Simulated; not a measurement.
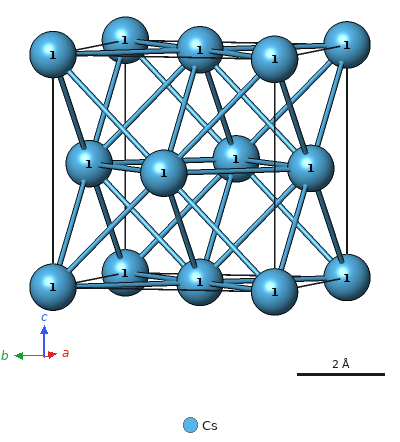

**Figure 1.** The input geometry (ball-and-stick view of the cell 4 times as large as that of the calculation, set on its symmetry axes, seen at an oblique angle; atoms are numbered from 1 in the order of the input). An atom can appear more than once, as a periodic image.

Geometry relaxation of Cs

Cs (Fm-3m, 1 atom in the cell), computed with DFT, LDA, PAW with the program's default frozen-core files, scalar-relativistic, no spin polarisation.

The structure was built on a prototype by a generator; it need not be a known phase. Its volume is 0.41 times that of the source entry. It belongs to a series of runs on one base structure; here: fcc relaxed under pressure, PAW files. Figures and captions count atoms from 1; the log counts them from 0 in places.

**Input**
```yaml
crystal:
  lattice:
    - [0.0, 2.703851294, 2.703851294]
    - [2.703851294, 0.0, 2.703851294]
    - [2.703851294, 2.703851294, 0.0]
  atoms:
    - { symbol: Cs, position: [0.0, 0.0, 0.0] }
kpoints:
  mp_grid: { grid: [12, 12, 12] }
scf:
  occupations: { method: fermi_dirac, width: 0.05 }
hamiltonian:
  xc: lda
  pseudopotentials: { kind: paw }
output:
  forces: true
  stress: true
  eigenvalues: true
  write_density: true
  write_potential: true
  elf: true
  volumetric_format: npy
relax:
  f_tol: 0.005
  max_steps: 40
  cell: { p_target: 5.0, stress_tol: 0.03 }
```

Run on 1 thread of AMD EPYC (Zen 5), 32 GiB of memory available, shared host.

Launch command:
```bash
dft run input.yaml --threads 1 --pin off --max-ram 3584MiB --backend cpu --events-out ev --progress --plain --runs-dir out
```

**The program's output**
```
Engine: dft, x86_64-unknown-linux-gnu
Pseudopotentials: kind: paw
Pseudopotential: Cs, paw, valence charge 9, recommended cutoff 420 eV (normal), Cs.paw
Functional definition: SPW92
  exchange = slater_x
  correlation = pw_c
Crystal: 1 atoms, lattice volume = 39.535 Å³
Basis set: ecut = 420 eV, 749 PW (Γ)
Bands: 9, of which v1, the nominal top of the filled ones, is band 5 counted from 1 (4 counted from 0)
Symmetry: 48 space group operations
Space group: Fm-3m (ITA 225), of the structure as read, at distance tolerance 3.4e-5 Å
k-points: 72 of 1728
Non-local potential: Cs, projectors of the file, l = 0: 3, l = 1: 2, l = 2: 2, l = 3: 2
PAW form: soft (Blöchl's): semilocal exchange-correlation on the pseudo side does not see the compensation charge
PAW frozen core: Cs, regenerated for the run's functional, and the local potential with it (the file was generated under x = pbe(κ = 0.804, μ = 0.2195149727645171), c = pbe(β = 0.06672455060314922))
PAW one-centre angular grid: Cs, 194 points (default); XC on 64 Gauss nodes
Initial density: superposition of atomic densities (neutral atoms: chi_scale 0, normalization atom), corrected by the library's trained network
Initial wavefunctions: pseudopotential atomic-orbital guess
Functional: x = slater, c = lda
SCF iter   1: F=—  HF=-5504.249408 eV  |F-HF|=—  |Δ(HF+E_count)|=         —  Δρ=3.19e-3  dr2=5.76e-3  ethr=1.77e-3  ⟨swp⟩=6.4  Hψ=5484  notcnv=0
preconditioner: auto → none  [metal: Δε(μ)=0.045 eV  Ē_g=12.568 eV  σ=0.050 eV  W_gap=0.21  n_scr=8 (ndim 8)  ℏωp=15.6 eV  f_vac=0.000  D(μ)=1.47/eV (n_scr^D=14)  sad-step TF]
SCF iter   2: F=—  HF=-5504.248462 eV  |F-HF|=—  |Δ(HF+E_count)|=   9.46e-4  Δρ=1.72e-3  dr2=1.64e-3  ethr=6.40e-5  ⟨swp⟩=2.3  Hψ=1726  notcnv=0
SCF iter   3: F=—  HF=-5504.248404 eV  |F-HF|=—  |Δ(HF+E_count)|=   5.78e-5  Δρ=5.58e-4  dr2=2.20e-4  ethr=1.82e-5  ⟨swp⟩=1.0  Hψ=648  notcnv=0
SCF iter   4: F=—  HF=-5504.248350 eV  |F-HF|=—  |Δ(HF+E_count)|=   5.39e-5  Δρ=1.80e-4  dr2=2.23e-5  ethr=2.45e-6  ⟨swp⟩=2.0  Hψ=967  notcnv=0
SCF iter   5: F=—  HF=-5504.248340 eV  |F-HF|=—  |Δ(HF+E_count)|=   9.97e-6  Δρ=3.77e-5  dr2=8.80e-7  ethr=2.47e-7  ⟨swp⟩=2.2  Hψ=1008  notcnv=0
SCF iter   6: F=-5504.248340 eV  HF=-5504.248340 eV  |F-HF|=4.99e-8  |Δ(HF+E_count)|=   3.83e-7  Δρ=1.03e-5  dr2=6.61e-8  ethr=1.11e-9  ⟨swp⟩=9.5  Hψ=4753  notcnv=0
SCF 1 converged in 6 iterations: F = -5504.248340 eV  dr2 = 6.61e-8
  greatest PAW one-centre occupation: 0.933 electrons in one spin orbital (limit 2), on the Cs atom at site 0 (counted from 0), in its partial waves of l = 0
relax step   1: F+E_penalty+E_count = -5504.24834000 eV  Δ(F+E_penalty+E_count) = +0.000e0 eV  max|allowed force component| = 0.000e0 eV/Å  Δτ_max = 0.0000 Å  P = +4.964 GPa  Ω = 39.535 Å³  (6 SCF iters, dr2 threshold 1.00e-7 eV, accepted)
Crystal: 1 atoms, lattice volume = 39.499 Å³
Initial density: handed on by an earlier stage of this run
Initial wavefunctions: those handed on with the density
iter 1 solved again at ethr=6.46e-9 eV; its pass at ethr=3.10e-3 eV (dr2=5.81e-7 eV) is discarded
SCF iter   1: F=—  HF=-5504.247242 eV  |F-HF|=—  |Δ(HF+E_count)|=         —  Δρ=3.23e-5  dr2=7.23e-7  ethr=6.46e-9  ⟨swp⟩=2.1  Hψ=5860  notcnv=0
preconditioner: auto → none  [metal: Δε(μ)=0.001 eV  Ē_g=12.575 eV  σ=0.050 eV  W_gap=0.01  n_scr=8 (ndim 8)  ℏωp=15.6 eV  f_vac=0.000  D(μ)=1.44/eV (n_scr^D=14)]
SCF iter   2: F=—  HF=-5504.247242 eV  |F-HF|=—  |Δ(HF+E_count)|=   3.04e-7  Δρ=7.42e-6  dr2=3.35e-8  ethr=6.46e-9  ⟨swp⟩=2.5  Hψ=1002  notcnv=0
SCF iter   3: F=-5504.247242 eV  HF=-5504.247242 eV  |F-HF|=3.22e-10  |Δ(HF+E_count)|=   1.17e-8  Δρ=2.08e-6  dr2=1.39e-9  ethr=3.60e-11  ⟨swp⟩=6.7  Hψ=2921  notcnv=0
SCF 2 converged in 3 iterations: F = -5504.247242 eV  dr2 = 1.39e-9
relax step   2: F+E_penalty+E_count = -5504.24724198 eV  Δ(F+E_penalty+E_count) = +1.098e-3 eV  max|allowed force component| = 0.000e0 eV/Å  Δτ_max = 0.0000 Å  P = +4.973 GPa  Ω = 39.499 Å³  energy of the carried Pulay correction = +2.300e-7 eV  (3 SCF iters, dr2 threshold 3.24e-9 eV, accepted)
Initial wavefunctions: pseudopotential atomic-orbital guess (no wavefunctions were taken with the density)
iter 1 solved again at ethr=5.46e-6 eV; its pass at ethr=3.10e-3 eV (dr2=4.92e-4 eV) is discarded
SCF iter   1: F=—  HF=-5504.247242 eV  |F-HF|=—  |Δ(HF+E_count)|=         —  Δρ=3.18e-6  dr2=3.88e-9  ethr=5.46e-6  ⟨swp⟩=2.0  Hψ=6957  notcnv=0
eigensolver tolerance schedule: the retry pair's looser diagonalisation over-reported the residual by 126818.50 of it (diagonalisation noise at an unbounded share of the residual, at the tolerance the schedule requests for it); recorded, not acted on — ethr = c·dr2/N_el stays at c = 1.0e-1
preconditioner: auto → none  [metal: Δε(μ)=0.001 eV  Ē_g=12.576 eV  σ=0.050 eV  W_gap=0.01  n_scr=8 (ndim 8)  ℏωp=15.6 eV  f_vac=0.000  D(μ)=1.44/eV (n_scr^D=14)]
SCF iter   2: F=—  HF=-5504.247242 eV  |F-HF|=—  |Δ(HF+E_count)|=   5.50e-7  Δρ=3.13e-6  dr2=2.04e-9  ethr=4.31e-11  ⟨swp⟩=3.2  Hψ=1381  notcnv=0
SCF iter   3: F=—  HF=-5504.247242 eV  |F-HF|=—  |Δ(HF+E_count)|=  6.03e-10  Δρ=1.96e-6  dr2=7.16e-10  ethr=2.27e-11  ⟨swp⟩=1.0  Hψ=648  notcnv=0
SCF iter   4: F=—  HF=-5504.247242 eV  |F-HF|=—  |Δ(HF+E_count)|=  8.09e-11  Δρ=9.58e-7  dr2=2.22e-10  ethr=7.96e-12  ⟨swp⟩=2.1  Hψ=982  notcnv=0
SCF iter   5: F=—  HF=-5504.247242 eV  |F-HF|=—  |Δ(HF+E_count)|=  7.82e-11  Δρ=4.84e-7  dr2=5.19e-11  ethr=2.47e-12  ⟨swp⟩=1.9  Hψ=919  notcnv=0
SCF iter   6: F=—  HF=-5504.247242 eV  |F-HF|=—  |Δ(HF+E_count)|=  1.82e-11  Δρ=1.93e-7  dr2=8.03e-12  ethr=1.00e-12  ⟨swp⟩=1.0  Hψ=648  notcnv=0
SCF iter   7: F=-5504.247242 eV  HF=-5504.247242 eV  |F-HF|=9.09e-13  |Δ(HF+E_count)|=  9.09e-13  Δρ=6.62e-8  dr2=9.07e-13  ethr=1.00e-12  ⟨swp⟩=4.7  Hψ=2124  notcnv=0
SCF 3 converged in 7 iterations: F = -5504.247242 eV  dr2 = 9.07e-13
relax step   3: F+E_penalty+E_count = -5504.24724177 eV  Δ(F+E_penalty+E_count) = +2.034e-7 eV  max|allowed force component| = 0.000e0 eV/Å  Δτ_max = 0.0000 Å  P = +4.973 GPa  Ω = 39.499 Å³  stress off target by 2.71e-2 GPa  SCF on the basis re-selected at this cell (its energy is not comparable with the rows above)  (7 SCF iters)
```

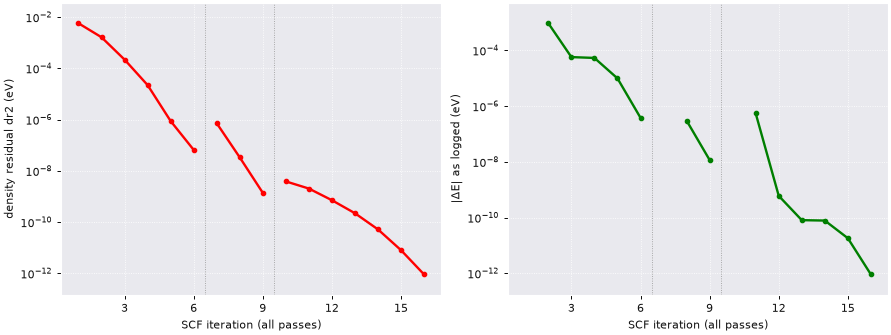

**Figure 2.** Convergence of the self-consistent field: density residual dr2 and size of the energy change against the SCF iteration. The dotted lines part the SCF passes of the relaxation: geometry steps, rejected trials and re-solves on a re-selected basis. The passes take 6, 3 and 7 iterations.

```
basis re-selected at this cell: Δ(F+E_penalty+E_count) = +2.034e-7 eV, ΔP = -0.000 GPa vs the last step (what re-selecting the basis moved, of the pressure what is left beyond the Pulay correction that the steps carried, after the strain that the cell walked since its last selection, with what the two solves' SCF thresholds leave and, on support functions, any second-order correction that the steps lacked; it is no measure of the basis error at this ecutwfc). This SCF's stress stands 2.71e-2 GPa from its target on what of the cell is left free (relax.cell.stress_tol is 3.00e-2 GPa) and its largest allowed force component is 0.00e0 eV/Å (relax.f_tol is 5.00e-3 eV/Å): within both
SCF converged after 7 iterations
Free energy (F): -5504.247242 eV
Harris-Foulkes:  -5504.247242 eV  (|F-HF|=9.09e-13)
Internal energy: -5504.234708 eV  (E = F + TS)
E sigma→0 (E₀):  -5504.240975 eV
Entropy (-TS):   -0.012533 eV (-12.533 meV/atom)
Fermi energy:    9.757199 eV
--- Per-component energies (eV) ---
  E_band       = -24.439392
  E_kinetic    = 145.582809
  E_local      = -171.448620  (includes V_loc(G=0)·N_el)
  E_nonlocal   = 33.232157
  E_hartree    = 60.017619
  E_xc         = -174.174670
  E_vxc        = -128.482251  (∫ρ·V_xc dr)
  E_paw        = -4903.119198  (= ΣΔE_a)
  E_vpaw       = -23.358731  (= ΣTr[D̂ρ^β])
  E_aug_tail   = -0.000001  (compensation charges beyond the density's cutoff)
  E_ewald      = -494.595361
  E_core_change = 0.270556  (= ΣΔE_core)
  E_smearing   = -0.012533  (= −TS)
  E_closure    = 0.000000  (closes the sum)
  Σ components = -5504.247242   (vs F -5504.247242, Δ=0.00e0)
--- Forces (eV/Å), atoms counted from 1 ---
  atom   1  Cs     0.00000000    -0.00000000     0.00000000
  max |Σ_I F_I| component: 1.58e-30 eV/Å
--- Stress (GPa, compression-positive) ---
        4.972918       0.000000      -0.000000
        0.000000       4.972918       0.000000
        0.000000      -0.000000       4.972918
  P = ⅓ Tr σ = 4.9729 GPa (49.729 kbar)
--- Band table (eV; the first three rows and the last of 72) ---
  k-point 0: bands = ["-14.5063", "0.2185", "0.2185", "0.2185", "7.9794", "12.6805", "12.6805", "12.6805", "15.3173"]
  k-point 1: bands = ["-14.4775", "-0.0178", "0.1949", "0.1949", "8.2618", "12.3444", "12.7833", "12.7833", "15.3695"]
  k-point 2: bands = ["-14.3974", "-0.5997", "0.1317", "0.1317", "8.8960", "11.9211", "12.9741", "12.9741", "14.9463"]
  k-point 71: bands = ["-13.8846", "-1.5846", "-1.5846", "-0.8707", "10.0283", "11.9413", "11.9413", "13.4857", "18.4932"]
--- Relaxed structure (2 steps of the walk, 2 accepted, 1 SCFs on fresh bases) ---
  F+E_penalty+E_count = -5504.24724177 eV   max|allowed force component| = 0.000e0 eV/Å   (the final SCF, on the basis selected at the relaxed cell)
  cell:  # Å, volume = 39.4993 Å³
    - [7.463923876311899e-38, 2.7030436849310884, 2.7030436849310884]
    - [2.7030436849310884, 2.7865315804897756e-36, 2.7030436849310884]
    - [2.7030436849310884, 2.7030436849310884, 2.8611708192528946e-36]
  atoms:
    - { symbol: Cs, position: [0.0, 0.0, 0.0] }
```

**File rho_z.tsv**
```
# z_ang	rho[e/angstrom^3]
# format = dft-planar-average/11
# lattice	0.000000000	2.703043685	2.703043685
# lattice	2.703043685	0.000000000	2.703043685
# lattice	2.703043685	2.703043685	0.000000000
# sites	1
# site	55	0.000000000	0.000000000	0.000000000
0.000000	3.599969e-1
0.141581	3.602217e-1
0.283162	3.595750e-1
0.424742	3.543811e-1
0.566323	3.398839e-1
0.707904	3.127540e-1
0.849485	2.735988e-1
0.991065	2.274102e-1
1.132646	1.813076e-1
1.274227	1.413259e-1
1.415808	1.105248e-1
1.557389	8.915316e-2
1.698969	7.602715e-2
1.840550	6.984347e-2
1.982131	6.984347e-2
2.123712	7.602715e-2
2.265292	8.915316e-2
2.406873	1.105248e-1
2.548454	1.413259e-1
2.690035	1.813076e-1
2.831616	2.274102e-1
2.973196	2.735988e-1
3.114777	3.127540e-1
3.256358	3.398839e-1
3.397939	3.543811e-1
3.539519	3.595750e-1
3.681100	3.602217e-1
```

**File v_z.tsv**
```
# z_ang	v_es[eV]	v_tot[eV]
# format = dft-planar-average/11
# xc	lda
# density_cutoff_ev	1680
# datasets	Cs=:simpson_from_first_knot:soft:shift=-2374206
# lattice	0.000000000	2.703043685	2.703043685
# lattice	2.703043685	0.000000000	2.703043685
# lattice	2.703043685	2.703043685	0.000000000
# sites	1
# site	55	0.000000000	0.000000000	0.000000000
0.000000	2.683045e-1	-1.148149e1
0.141581	3.471681e-1	-1.133498e1
0.283162	5.889213e-1	-1.089023e1
0.424742	1.008885e0	-1.013762e1
0.566323	1.631547e0	-9.073648e0
0.707904	2.483156e0	-7.708304e0
0.849485	3.573074e0	-6.073140e0
0.991065	4.861502e0	-4.241279e0
1.132646	6.227999e0	-2.354514e0
1.274227	7.477726e0	-6.243912e-1
1.415808	8.426258e0	7.440295e-1
1.557389	9.031417e0	1.685832e0
1.698969	9.387798e0	2.276973e0
1.840550	9.558169e0	2.567826e0
1.982131	9.558169e0	2.567826e0
2.123712	9.387798e0	2.276973e0
2.265292	9.031417e0	1.685832e0
2.406873	8.426258e0	7.440295e-1
2.548454	7.477726e0	-6.243912e-1
2.690035	6.227999e0	-2.354514e0
2.831616	4.861502e0	-4.241279e0
2.973196	3.573074e0	-6.073140e0
3.114777	2.483156e0	-7.708304e0
3.256358	1.631547e0	-9.073648e0
3.397939	1.008885e0	-1.013762e1
3.539519	5.889213e-1	-1.089023e1
3.681100	3.471681e-1	-1.133498e1
```

**Trajectory as extended XYZ (Å, eV, eV/Å), 3 frames, from step=1 to step=3**
```
1
Lattice="0.0000 2.7039 2.7039 2.7039 0.0000 2.7039 2.7039 2.7039 0.0000" Properties=species:S:1:pos:R:3:forces:R:3 step=1 energy=-5504.24834 pressure_GPa=4.96
Cs    0.0000    0.0000    0.0000    0.0000   0.0000   0.0000
1
Lattice="0.0000 2.7030 2.7030 2.7030 0.0000 2.7030 2.7030 2.7030 0.0000" Properties=species:S:1:pos:R:3:forces:R:3 step=2 energy=-5504.24724 pressure_GPa=4.97
Cs    0.0000    0.0000    0.0000    0.0000   0.0000   0.0000
1
Lattice="0.0000 2.7030 2.7030 2.7030 0.0000 2.7030 2.7030 2.7030 0.0000" Properties=species:S:1:pos:R:3:forces:R:3 step=3 energy=-5504.24724 pressure_GPa=4.97
Cs    0.0000    0.0000    0.0000    0.0000   0.0000   0.0000
```

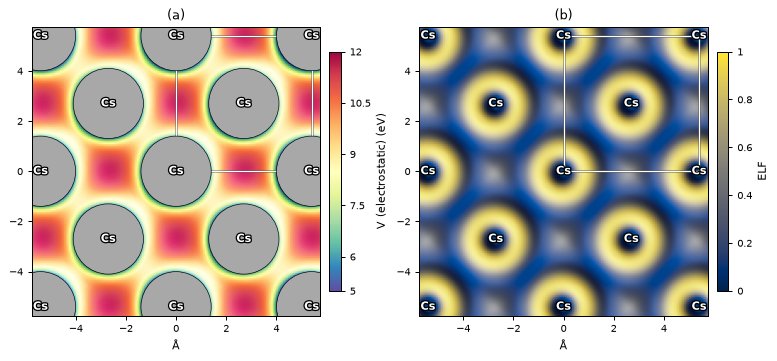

**Figure 3.** (a) electrostatic potential (local pseudopotential plus Hartree) felt by an electron; (b) ELF on the (100) plane of the conventional cell. Grey discs, where drawn, cover atomic cores. Atoms in the plane: Cs. Cs–Cs (3.82 Å): the ELF is about 0.05 at the midpoint; no localised pair between them. The strong features right at Cs lie inside the PAW spheres (semicore, d or f shells) and say nothing about bonding. Outside the cores the potential energy rises away from the atoms and is highest about 2.7 Å from the nearest atoms; outside the discs it spans about 6 eV, and its zero is arbitrary. The fields are those of the smooth PAW valence density.

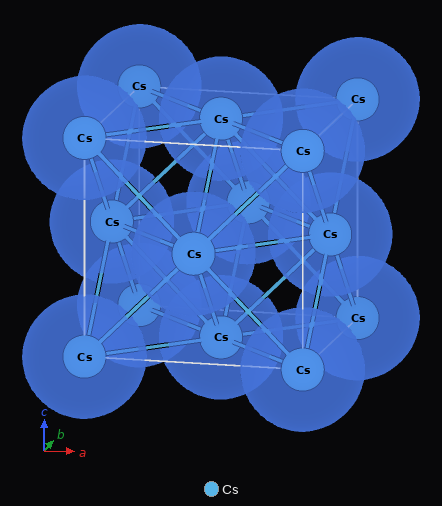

**Figure 4.** Isosurface of the valence charge density (pseudo) at 0.15 e/Å³ (blue), seen slightly off an axis. Sticks mark near contacts. The outline is the cell set on symmetry axes. At this value the density breaks into separate islands; it holds about 80 % of the electrons treated as valence (semicore included). It is pinched off along the Cs–Cs (3.82 Å) contacts. On the grid the lowest density along these lines, outside the cores, is 0.07 e/Å³ (Cs–Cs, 3.82 Å).

**Summary**

```tsv
quantity	value
outcome	converged
space group (tolerance 0.01 Å)	Fm-3m (225)
electrons treated	9
free energy	−5504.2472 eV
Fermi energy	9.757 eV
pressure	4.97 GPa
final volume	39.50 Å³
largest force (length of the vector) at the end	under 0.001 eV/Å
final cell	a = 3.823 Å, b = 3.823 Å, c = 3.823 Å, α = 60.00°, β = 60.00°, γ = 60.00°
wall time	1.8 s
peak memory	0.38 GiB
```
